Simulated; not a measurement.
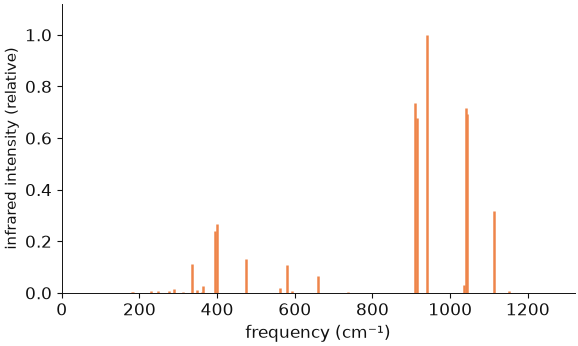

The figure shows the infrared spectrum of the zone-centre phonons. The spectrum is scaled to its strongest line. These are zero-field (TO) frequencies; inactive modes don't show.

Calculation: infrared-active and silent optical phonons at the zone centre of an insulator with atoms at rest in the given cell, intensity summed over the level, zero macroscopic field, imaginary frequencies are negative; PAW. Level: PBE, no spin polarisation.

Question: For which of these solids was it computed?
A. HfSi₃O₈, C2 (No. 5), 18.3 Å³/atom
B. Mg₂ZnO₃, P3m1 (No. 156), 12.3 Å³/atom
C. AsO₂, P1 (No. 1), 16.0 Å³/atom

Answer: A, HfSi₃O₈: strongest line at 940.1, highest clear line at 1113.2 cm⁻¹. The others give: Mg₂ZnO₃, strongest line at 447.3, highest clear line at 551.4 cm⁻¹; AsO₂, strongest line at 684.9, highest clear line at 857.6 cm⁻¹.

Run times: 3 timed runs behind this (PBE phonon) took 6.4 to 25 min of wall time each, on 1 to 4 threads of AMD EPYC 7R43 (Zen 3) or Intel Xeon 6975P-C (Granite Rapids). The hosts were shared, so the times are rough. The program was a development build.
